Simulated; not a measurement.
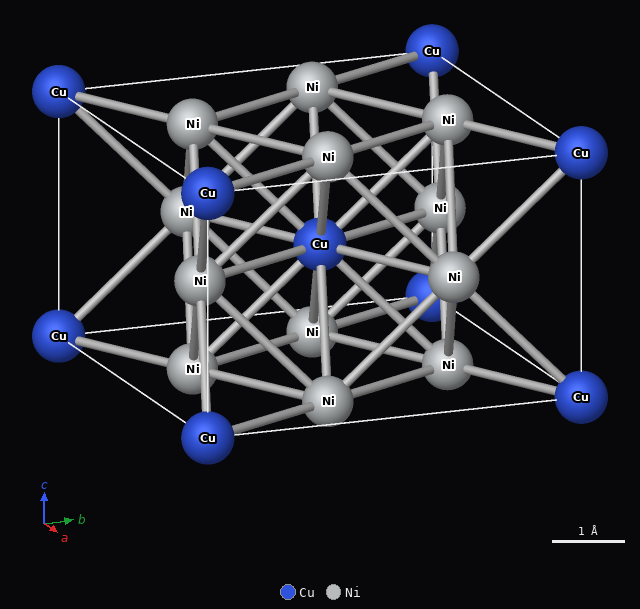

Lattice vibrations of a crystal of CuNi$_{4}$ (a generated structure), space group I4/m (No. 87), at the zone centre. A ball-and-stick model of the conventional cell (2 times the calculation's cell), seen slightly off an axis. Lengths and directions refer to the drawn axes.

Level of theory: DFT PBE, scalar-relativistic, plane waves, PAW.

The input:
```yaml
crystal:
  lattice:
    - [-2.7983865106, 2.7983865106, 1.7683388947]
    - [2.7983865106, -2.7983865106, 1.7683388947]
    - [2.7983865106, 2.7983865106, -1.7683388947]
  atoms:
    - { symbol: Cu, position: [0.0, 0.0, 0.0] }
    - { symbol: Ni, position: [0.4004999617, 0.1982361425, 0.5987361042] }
    - { symbol: Ni, position: [0.8017638575, 0.4004999617, 0.2022638192] }
    - { symbol: Ni, position: [0.1982361425, 0.5995000383, 0.7977361808] }
    - { symbol: Ni, position: [0.5995000383, 0.8017638575, 0.4012638958] }
basis:
  ecutwfc: 420
kpoints:
  mp_grid: { grid: [12, 12, 12] }
hamiltonian:
  xc: pbe
scf:
  occupations: { method: fermi_dirac, width: 0.15 }
output:
  eigenvalues: true
phonons:
  method: dfpt
  eigenvectors: true
```

Run as
```bash
dft run input.yaml --threads 4 --pin off --max-ram 8192MiB --backend cpu --events-out ev --progress --plain --runs-dir out
```

The frequencies depend somewhat on the k-mesh and the smearing.

Give the spectrum at this point.

Answer. The calculation's cell holds 5 atoms, so there are 12 optical modes, in 9 levels. The optical modes span 2E_u + 2A_g + 2B_g + A_u + E_g + B_u. No level is unstable.

```json
{"level": "1", "symmetry": "E_u", "frequency (cm⁻¹)": "183", "activity": "infrared-active"}
{"level": "2", "symmetry": "A_g", "frequency (cm⁻¹)": "187", "activity": "Raman-active"}
{"level": "3", "symmetry": "B_g", "frequency (cm⁻¹)": "196", "activity": "Raman-active"}
{"level": "4", "symmetry": "A_u", "frequency (cm⁻¹)": "220", "activity": "infrared-active"}
{"level": "5", "symmetry": "E_g", "frequency (cm⁻¹)": "222", "activity": "Raman-active"}
{"level": "6", "symmetry": "B_u", "frequency (cm⁻¹)": "226", "activity": "silent"}
{"level": "7", "symmetry": "B_g", "frequency (cm⁻¹)": "249", "activity": "Raman-active"}
{"level": "8", "symmetry": "A_g", "frequency (cm⁻¹)": "251", "activity": "Raman-active"}
{"level": "9", "symmetry": "E_u", "frequency (cm⁻¹)": "257", "activity": "infrared-active"}
```

In this calculation the crystal has no gap, so free carriers would screen its infrared response.

The displacement patterns (one member of each degenerate set), 6 of the levels:

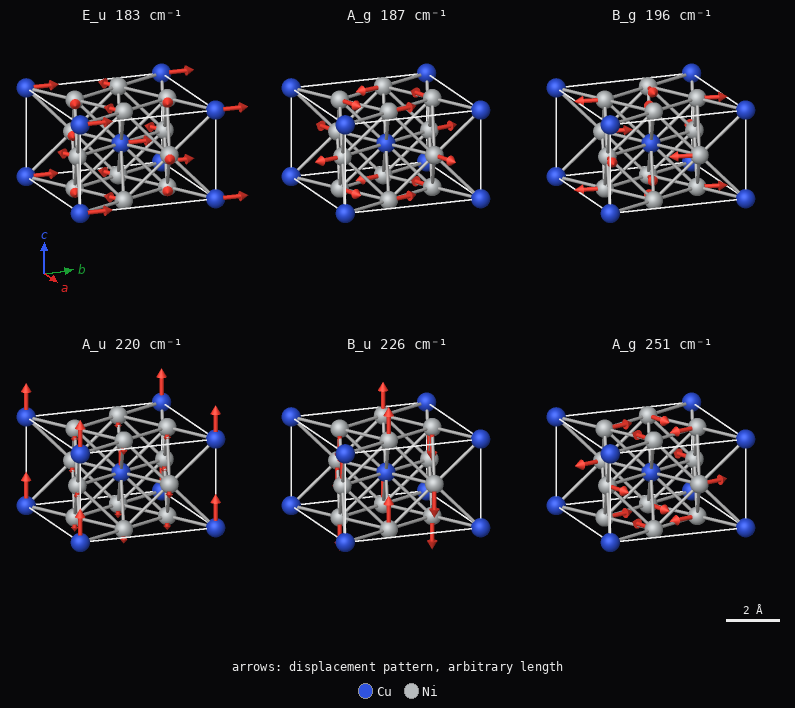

Run time: the PBE phonon run behind this took 10 min of wall time on 4 threads of Intel Xeon at 2.7 GHz, with a peak memory of 4.4 GiB. The host was shared with other jobs. The program was a development build.
